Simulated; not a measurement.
System: ZrC, space group Fd-3m (No. 227), 12 atoms in the cell.

Space group Fd-3m:1 (No. 227). a = 9.640 Å, b = 9.640 Å, c = 9.640 Å, α = 90.00°, β = 90.00°, γ = 90.00°
```csv
atom,site,symmetry,x,y,z
Zr,8b,-43m,0.2500,0.7500,0.2500
Zr,16c,.-3m,0.1250,0.1250,0.1250
C,16d,.-3m,0.1250,0.6250,0.1250
C,8a,-43m,0.5000,0.0000,0.5000
```

DFT PBE, scalar-relativistic, plane waves, PAW, no spin polarisation, 8×8×8 k mesh, Gaussian smearing of 0.1 eV.

Predict the main features of the band structure and density of states. The path is Γ–X–U|K–Γ–L–W–X.

A metal: bands cross the Fermi level along this path. The last band that the electron count would fill rises to 0.29 eV above the Fermi level at L, leaving holes there, and the next band dips to 0.10 eV below it between Γ and X, holding electrons: an overlap of 0.39 eV, small enough to call it a semimetal. At X the nearest levels lie 0.69 eV below and 0.98 eV above the Fermi level. The density of states at the Fermi level isn't well fixed here: it changes fast, and within 0.3 eV it runs from 1.5 to 3.7 per eV and cell.

The structure is an invented one, so it need not be a known or stable phase.

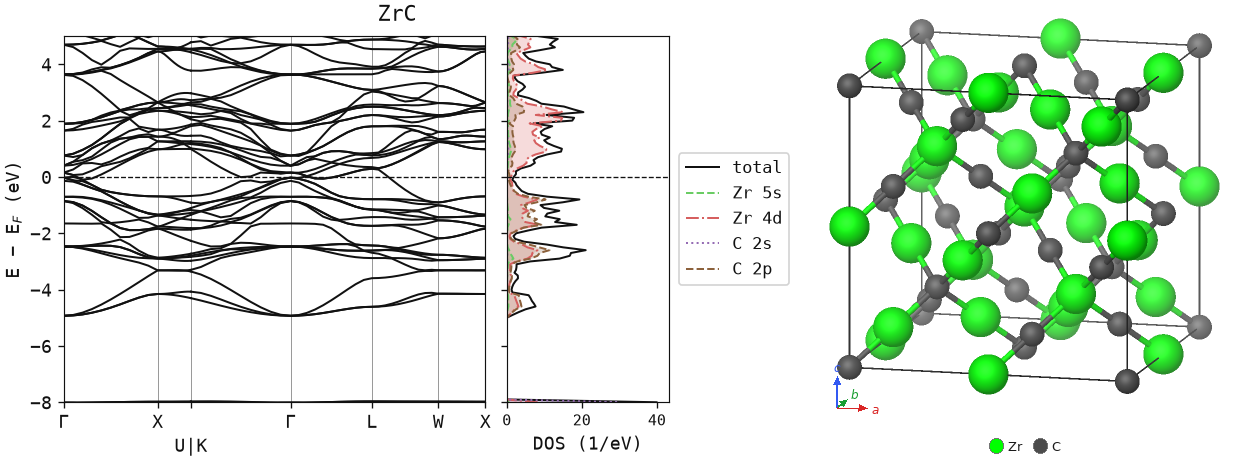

Band structure and density of states, beside the structure. Energies are counted from the Fermi level. The partial curves are projected on Löwdin-orthogonalised atomic shells.

Time and hardware: the PBE single point behind this (12 atoms in its input) took 68 s of wall time on one thread of Intel Xeon at 2.6 GHz (Ice Lake), with a peak memory of 0.98 GiB. Launch command: `dft run input.yaml --threads 1 --pin off --max-ram 2560MiB --backend cpu --events-out ev --progress --plain --runs-dir out`. The host was shared with other jobs. The program was a development build.
